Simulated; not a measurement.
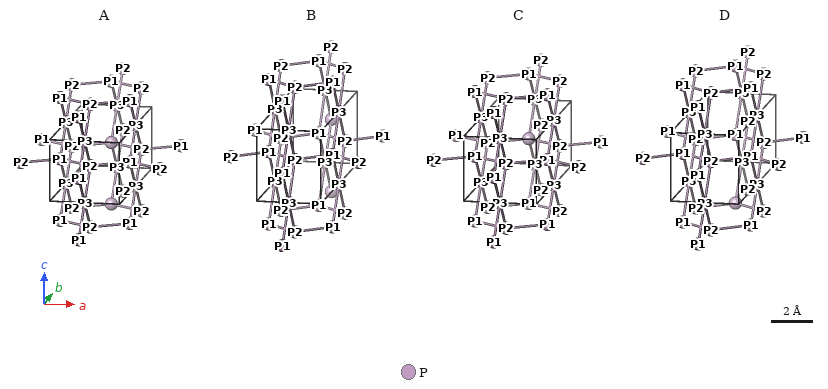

4 geometries from one relaxation of crystalline P (a generated structure, set up in Cmmm) (coarse preliminary run), in shuffled order. Style: ball-and-stick. Shown: the conventional cell (2 times the calculation's cell), slightly off an axis. Lengths and directions refer to the drawn axes.

Level of theory: DFT PBE, scalar-relativistic, plane waves, PAW. Set-up: plane-wave cutoff 420 eV; k-point mesh 6 × 6 × 6; occupations gaussian; smearing width 0.1 eV; no spin polarisation; cell and atoms relaxed; force threshold 0.04 eV/Å; at most 70 steps.

Question: Order the frames from highest to lowest energy.

Answer: A, C, D, B. They are steps 0, 2, 4, 12, at +289 meV per atom, +72.3 meV per atom, +36.6 meV per atom relative to the last. Over 9 accepted moves (12 points after the start) the energy falls by 289 meV per atom. Largest force component: 0.85 eV/Å at the start, 0.02 eV/Å at the end. The pressure goes from 23.52 to 0.14 GPa. The line search rejected the trial step at point 6 of the run, counted from 0. At 2 points the geometry stayed and the basis and grid were re-selected for the new cell (energy shift of 8.2 meV per atom at most each time). The largest moves relative to the cell, 0.068 Å, are those of P1 and P2. P1 goes along +b. The drawn cell changes as follows: a 3.548 → 3.249 Å (−8.4 %), b 8.198 → 9.204 Å (+12.3 %), c 3.143 → 3.703 Å (+17.8 %); the volume changes by +21.1 %. Among the contacts that change: P1–P3 2.145 → 2.428 Å, P1–P2 2.130 → 2.185 Å. Among the angles between lasting bonds that change: P2–P1–P2 112.8° → 96.0°, P3–P1–P3 94.2° → 99.4°, P1–P3–P2 85.8° → 80.6°. The space group stays Cmmm (No. 65). Cost: 63 s on 1 thread of Intel(R) Xeon(R) Processor @ 2.50GHz (Skylake/Cascade Lake), on a shared host, peak memory 0.36 GiB.
